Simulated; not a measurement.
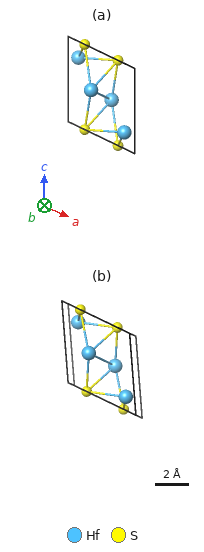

The structure of a crystal of Hf₂S (a generated structure, set up in I4/mcm) (coarse preliminary run) before (top) and after (bottom) a relaxation, at one scale.

A ball-and-stick model of the cell of the calculation, seen along the b axis.

Method: DFT PBE, scalar-relativistic, plane waves, PAW.

Input file:
```yaml
crystal:
  lattice:
    - [-3.3275023, 3.3275023, 2.57633701]
    - [3.3275023, -3.3275023, 2.57633701]
    - [3.3275023, 3.3275023, -2.57633701]
  atoms:
    - { symbol: Hf, position: [0.15465143, 0.65465143, 0.80930287] }
    - { symbol: Hf, position: [0.65465143, 0.84534857, 0.5] }
    - { symbol: Hf, position: [0.34534857, 0.15465143, 0.5] }
    - { symbol: Hf, position: [0.84534857, 0.34534857, 0.19069713] }
    - { symbol: S, position: [0.75, 0.75, 0.0] }
    - { symbol: S, position: [0.25, 0.25, 0.0] }
basis:
  ecutwfc: 420
kpoints:
  mp_grid: { grid: [4, 4, 4] }
hamiltonian:
  xc: pbe
scf:
  occupations: { method: gaussian, width: 0.1 }
  lower_state_search: "off"
output:
  forces: true
  stress: true
  eigenvalues: true
relax:
  adjacent_minimum: "off"
  f_tol: 0.04
  max_steps: 70
  cell: { stress_tol: 0.4 }
```

Command:
```bash
dft run input.yaml --threads 1 --pin off --max-ram 2048MiB --backend cpu --events-out ev --progress --plain --runs-dir out
```

### Describe what moved and what it gained.

The largest moves relative to the cell, 0.083 Å, are those of Hf1, Hf2, Hf3 and Hf4. Hf3 goes along [−1 1 0]. S stays in place. The drawn cell changes as follows: a = b = c 5.365 → 5.213 Å (−2.8 %), α 103.3° → 107.6°, β 103.3° → 107.6°, γ 122.6° → 113.2°; the volume changes by −4.7 %. Among the contacts that change: Hf1–Hf2 3.561 → 3.254 Å, Hf1–Hf2 (another image) 3.298 → 3.509 Å, Hf1–S5 2.829 → 2.711 Å, Hf1–Hf4 3.140 → 3.234 Å. The space group stays I4/mcm (No. 140). After 4 accepted moves (5 points after the start) the energy has fallen by 270 meV per atom. The largest force component goes from 0.63 to 0.0015 eV/Å. The pressure goes from −5.51 to 0.02 GPa. At 1 point the geometry stayed and the basis and grid were re-selected for the new cell (energy shift of 0.1 meV per atom at most each time).

The PBE cell relaxation behind this (6 atoms in its input) needed 47 s of wall time on one thread of Arm Neoverse V1, with a peak memory of 0.42 GiB. The host was shared, so the time is rough. The program was a development build.
